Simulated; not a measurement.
System: C, space group P6/mmm (No. 191), 2 atoms in the cell.

```cif
data_structure
_symmetry_space_group_name_H-M 'P6/mmm'
_symmetry_Int_Tables_number 191
_cell_length_a 2.4665
_cell_length_b 2.4665
_cell_length_c 4.4227
_cell_angle_alpha 90.000
_cell_angle_beta 90.000
_cell_angle_gamma 120.000
_cell_volume 23.30
loop_
_atom_site_label
_atom_site_type_symbol
_atom_site_symmetry_multiplicity
_atom_site_Wyckoff_symbol
_atom_site_fract_x
_atom_site_fract_y
_atom_site_fract_z
_atom_site_occupancy
C1 C 2 d 0.66667 0.33333 0.50000 1
```

Computed with an electronic-structure code: DFT PBE, scalar-relativistic, plane waves, PAW, no spin polarisation, 24×24×12 k mesh, 420 eV cutoff.

Predict the main features of the band structure and density of states. The path is Γ–M–K–Γ–A–L–H–A|L–M|H–K.

A semimetal: bands cross the Fermi level along this path, but there are almost no states there. The last band that the electron count would fill rises to 0.10 eV above the Fermi level at K, leaving holes there, and the next band dips to 0.10 eV below it at H, holding electrons: an overlap of 0.20 eV, small enough to call it a semimetal. Bands cross the Fermi level on M–K, K–Γ, L–H, H–A and H–K, and not on Γ–M, Γ–A, A–L and L–M. At M the nearest levels lie 2.25 eV below and 1.86 eV above the Fermi level.

The structure is an invented one, so it need not be a known or stable phase.

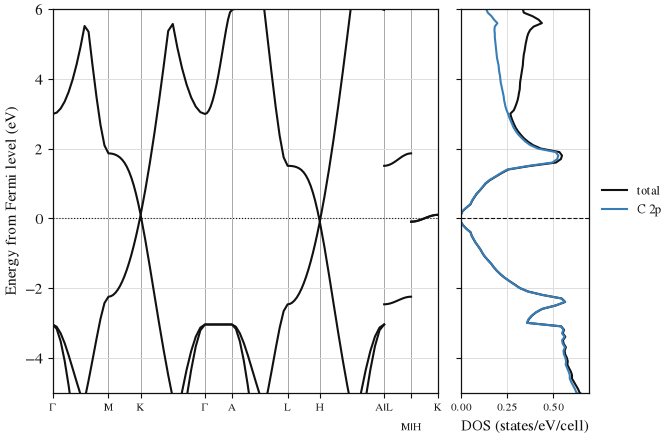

Band structure and density of states. Energies are counted from the Fermi level. The partial curves are projected on Löwdin-orthogonalised atomic shells.

A run of the PBE single point behind this (2 atoms in its input) needed 19 s on one thread of Arm Neoverse V2, with a peak memory of 0.35 GiB. Launch command: `dft run input.yaml --threads 1 --pin off --max-ram 2560MiB --backend cpu --events-out ev --progress --plain --runs-dir out`. The host was shared, and the program was a development build.
